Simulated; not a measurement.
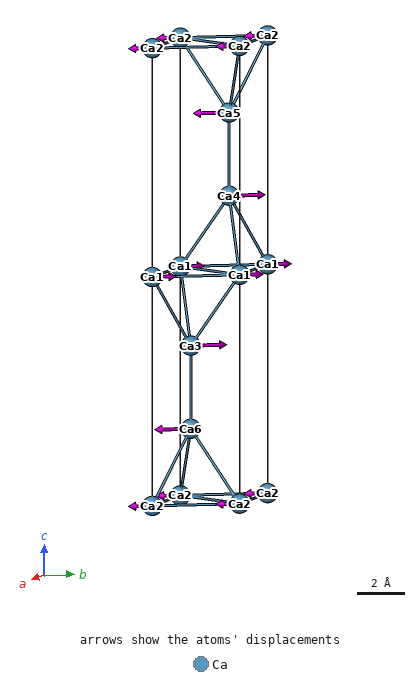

The lowest optical mode of a crystal of Ca (a generated structure), space group P6₃/mmc (No. 194), at the zone centre. The purple arrows are the displacements of the atoms (eigenvector over the root of the mass), of arbitrary overall length and sign. Style: ball-and-stick. Shown: the cell of the calculation, slightly off an axis.

The calculation used DFT PBE, scalar-relativistic, plane waves, PAW.

The input:
```yaml
crystal:
  lattice:
    - [3.8630882189, -2.89e-08, 0.0]
    - [-1.9315440844, 3.3455325491, 0.0]
    - [0.0, 0.0, 20.0019628164]
  atoms:
    - { symbol: Ca, position: [0.0, 0.0, 0.5] }
    - { symbol: Ca, position: [0.0, 0.0, 0.0] }
    - { symbol: Ca, position: [0.6666666667, 0.3333333333, 0.3408575192] }
    - { symbol: Ca, position: [0.3333333333, 0.6666666667, 0.6591424808] }
    - { symbol: Ca, position: [0.3333333333, 0.6666666667, 0.8408575192] }
    - { symbol: Ca, position: [0.6666666667, 0.3333333333, 0.1591424808] }
basis:
  ecutwfc: 420
kpoints:
  mp_grid: { grid: [12, 12, 2] }
hamiltonian:
  xc: pbe
scf:
  occupations: { method: fermi_dirac, width: 0.15 }
output:
  eigenvalues: true
phonons:
  method: dfpt
  eigenvectors: true
  qmesh: [2, 2, 1]
  temperatures: { t_max: 1000, t_step: 100 }
  qpath:
    path:
      - [[0.0, 0.0, 0.0], [0.5, 0.0, 0.0], [0.33333333, 0.33333333, 0.0], [0.0, 0.0, 0.0], [0.0, 0.0, 0.5], [0.5, 0.0, 0.5], [0.33333333, 0.33333333, 0.5], [0.0, 0.0, 0.5]]
      - [[0.5, 0.0, 0.5], [0.5, 0.0, 0.0]]
      - [[0.33333333, 0.33333333, 0.5], [0.33333333, 0.33333333, 0.0]]
    npoints: 8
```

Launched with:
```bash
dft run input.yaml --threads 4 --pin off --max-ram 8192MiB --backend cpu --events-out ev --progress --plain --runs-dir out
```

The frequencies depend somewhat on the k-mesh and the smearing.

Q: Is this crystal at a minimum with respect to the drawn distortion?

A: No. This is the E₂u mode (doubly degenerate; one member of the set is drawn) at 44i cm⁻¹, the lowest optical level, silent by symmetry (neither infrared- nor Raman-active). All motion is along b; atoms of one kind move against one another, with no net shift of any sublattice. The frequency is imaginary, so the structure is unstable against this distortion. Freezing in the drawn pattern lowers the space group from P6₃/mmc to C222₁ (No. 20). In all, 2 levels are unstable: E₂u 44i cm⁻¹, E₁g 34i cm⁻¹.

Run time: the PBE phonon run behind this took 4.7 min (wall time) on 4 threads of Arm Neoverse V1, with a peak memory of 2.6 GiB. The host was shared, so the time is rough. The program was a development build.
